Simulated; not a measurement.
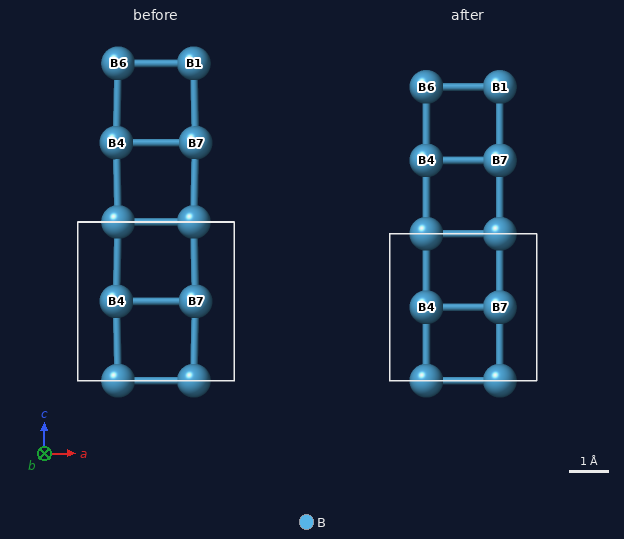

The structure of a crystal of B (a generated structure, set up in P4_2/mmc) (coarse preliminary run) before (left) and after (right) a relaxation, at one scale.

A ball-and-stick model of the cell of the calculation, repeated 1 × 1 × 2 with one cell outlined, seen along the b axis.

Theory: DFT PBE, scalar-relativistic, plane waves, PAW. (plane-wave cutoff 420 eV; k-point mesh 4 × 4 × 4; occupations gaussian; smearing width 0.1 eV; no spin polarisation; cell and atoms relaxed; force threshold 0.04 eV/Å; at most 70 steps)

Summarise the run.

Answer. Over 4 accepted moves (5 points after the start) the energy falls by 191 meV per atom. Largest force component: 0.12 eV/Å at the start, 0.00043 eV/Å at the end. Pressure: −32.60 GPa at the start and −0.26 GPa at the end. The SCF was repeated once at an unchanged geometry on a basis and grid sized afresh for the cell, which shifted the energy by 0.9 meV per atom at most. The largest moves relative to the cell, 0.033 Å, are those of B atoms. The drawn cell changes as follows: a = b 4.029 → 3.779 Å (−6.2 %), c 4.083 → 3.780 Å (−7.4 %); the volume changes by −18.5 %. Some distances before and after: B–B 2.082 → 1.890 Å, B–B 2.042 → 1.890 Å, B–B 1.994 → 1.890 Å, B–B 1.947 → 1.890 Å. Bond angles that change, for instance: B–B–B 176.5° → 180.0°. The space group (tolerance 0.01 Å) goes from P4_2/mmc (No. 131) to Pm-3m (No. 221). Cost: 16 s on 1 thread of Intel(R) Xeon(R) Processor @ 2.50GHz (Skylake/Cascade Lake), with other jobs on the host, peak memory 0.34 GiB.

Limits of the set-up: the k-point mesh is coarse for a cell with partly filled bands.
